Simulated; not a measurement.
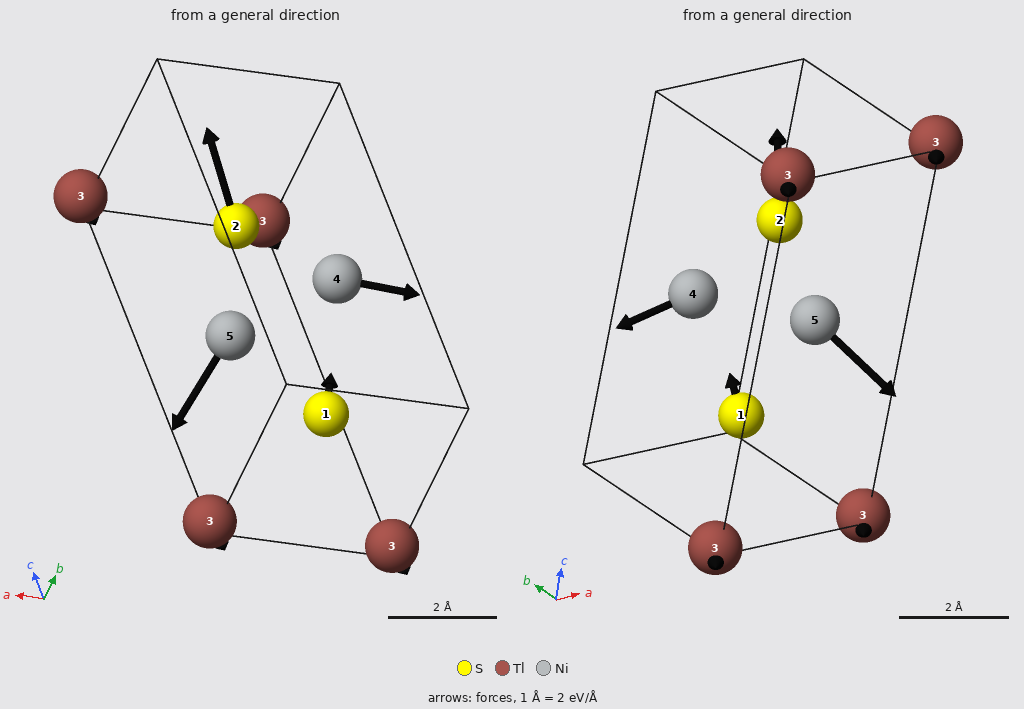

Structure drawing (spheres-only), viewed from two general directions. Thin lines show the cell (the run's own, in a reduced setting), with boundary atoms drawn in all their periodic places. The arrows are the computed forces on the atoms.

System: TlNi$_{2}$S$_{2}$. The calculation: DFT, PAW plane waves, PBE+U, with a cutoff energy of 420 eV, k-points about 0.35 Å⁻¹ apart, Methfessel-Paxton smearing of 0.03 eV, U_eff = 6.26 eV on Ni d, inter-site V terms, collinear spins.

### Could this be the end point of a relaxation?

No. The atoms still feel forces of up to about 3.3 eV/Å, far above a usual threshold of 0.01 to 0.03 eV/Å.

Provenance: a generated cell, made by substituting some atoms of a known structure, with the atoms shaken; not relaxed. It went into a calculation with the program.

Run time: the run behind this (5 atoms in its input) took 7.2 min (wall time) on one thread (processor not recorded). The program was a development build.
